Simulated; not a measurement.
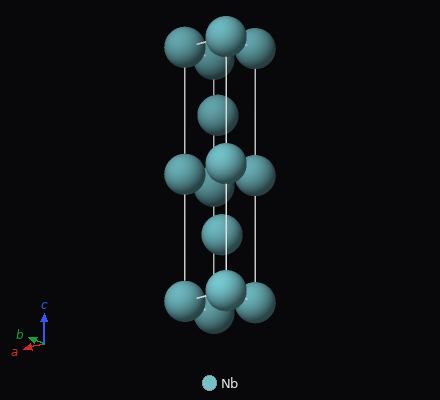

Nb (P6_3/mmc, No. 194): coordinates from a relaxation with DFT, RPBE, plane waves (420 eV) with PAW, scalar-relativistic; the starting structure was generated, so it need not be a known form of this composition.

```cif
data_structure
_symmetry_space_group_name_H-M 'P 1'
_symmetry_Int_Tables_number 1
_cell_length_a 2.8844
_cell_length_b 2.8844
_cell_length_c 10.5583
_cell_angle_alpha 90.000
_cell_angle_beta 90.000
_cell_angle_gamma 120.000
_cell_volume 76.08
loop_
_atom_site_label
_atom_site_type_symbol
_atom_site_fract_x
_atom_site_fract_y
_atom_site_fract_z
_atom_site_occupancy
Nb1 Nb 0.00000 0.00000 0.00000 1
Nb2 Nb 0.00000 0.00000 0.50000 1
Nb3 Nb 0.33333 0.66667 0.25000 1
Nb4 Nb 0.66667 0.33333 0.75000 1
```

Q: What will a HAADF-like image along [101] show? The image is simulated as a sum over atoms of Z^1.8, blurred by a 0.50 Å probe (no channelling). The probe carries 15 % of its weight in a tail 2.5 times as wide. Shot noise and a slight drift were added.

A: The columns repeat on a centred rectangular net of 2.78 × 5.00 Å (plane group c2mm). All columns are alike (Nb). The shortest distance between visible columns is 0.83 Å in projection. Along the beam the structure repeats every 10.95 Å (by the cell; the image doesn't show it).

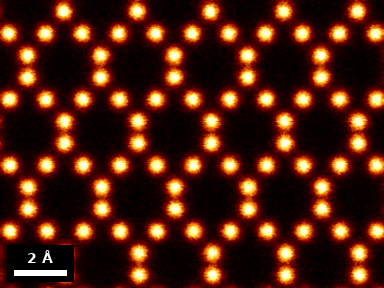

The simulated image.

The RPBE relaxation behind this (4 atoms in its input) took 35 s (wall time) on 2 threads of Intel Xeon Platinum 8488C (Sapphire Rapids). The host was shared, so the time is rough. The program was a development build.
